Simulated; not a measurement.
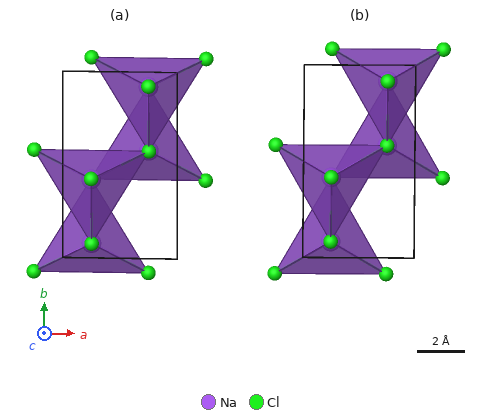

The structure of crystalline NaCl (a generated structure, set up in P2_1/m) before (left) and after (right) a relaxation, at one scale.

Style: polyhedral. Shown: the conventional cell (2 times the calculation's cell), along the c axis. Lengths and directions refer to the drawn axes.

Computed with an electronic-structure code, DFT PBE+D3(BJ), scalar-relativistic, plane waves, PAW. Set-up: plane-wave cutoff 420 eV; k-point mesh 6 × 4 × 6; occupations gaussian; smearing width 0.02 eV; no spin polarisation; cell relaxed at fixed volume; force threshold 0.01 eV/Å; at most 30 steps.

> What changed between the two?

Over 4 accepted moves (6 points after the start) the energy falls by 2.7 meV per cell of the calculation. Largest force component: 0.0071 eV/Å at the start, 0.0039 eV/Å at the end. The pressure goes from −1.11 to −1.04 GPa. The line search rejected the trial step at point 3 of the run, counted from 0. At 1 point the geometry stayed and the basis and grid were re-selected for the new cell (energy shift of less than 0.05 meV per cell of the calculation at most each time). The largest moves relative to the cell, 0.061 Å, are those of Cl atoms. By element the largest moves are Cl 0.061 Å, Na 0.037 Å. The drawn cell changes at constant volume: a 4.926 → 4.782 Å (−2.9 %), b 8.008 → 8.279 Å (+3.4 %), c 5.687 → 5.666 Å (−0.4 %), γ 90.9° → 89.8°. Near-neighbour distances that change, for instance: Cl–Na 2.843 → 2.833 Å. Among the angles between lasting bonds that change: Na–Cl–Na 126.5° → 120.0°, Cl–Na–Cl 126.5° → 120.0°, Na–Cl–Na 115.5° → 120.2°. The space group (tolerance 0.01 Å) goes from P2_1/m (No. 11) to Cmcm (No. 63). Cost: 30 s on 1 thread of Intel(R) Xeon(R) Platinum 8488C (Sapphire Rapids), with other jobs on the host, peak memory 0.47 GiB.
